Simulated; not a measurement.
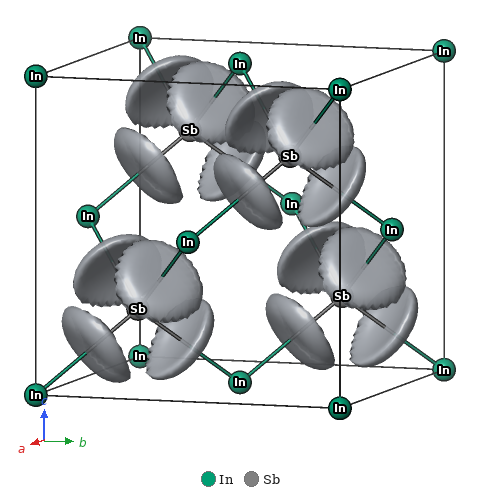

The picture shows: InSb. Isosurface of the ELF at 0.6 (grey), seen slightly off an axis. Core shells and regions of very low density are left out. Sticks mark near contacts.

Space group F-43m; a generated structure, not necessarily the stable one.

Computed with DFT HSE06, spin-orbit coupling, plane waves, PAW.

Core electrons are frozen (PAW), and the valence fields are smoothed inside the atomic spheres.

```
CELL_PARAMETERS angstrom
6.47940 0.00000 0.00000
0.00000 0.00000 -6.47940
0.00000 6.47940 0.00000
ATOMIC_POSITIONS crystal
In 0.50000 0.50000 0.00000
In 0.00000 0.50000 0.50000
In 0.00000 0.00000 0.00000
In 0.50000 0.00000 0.50000
Sb 0.25000 0.75000 0.25000
Sb 0.75000 0.75000 0.75000
Sb 0.75000 0.25000 0.25000
Sb 0.25000 0.25000 0.75000
```

Where are the electrons localised?

Answer. The surface consists of 16 regions between bonded In–Sb atoms (shared pairs), counted in one cell of 8 atoms. Regions shared between cells count once.

Values along some short contacts:
In–Sb (2.81 Å): the ELF peaks at about 0.70 between the atoms.

Run time: the HSE06 single point with spin-orbit coupling behind this (2 atoms in its input) took 8.7 min of wall time on 8 threads of Intel Xeon Platinum 8375C (Ice Lake), with a peak memory of 8 GiB. The host was shared, so the time is rough. The program was a development build.
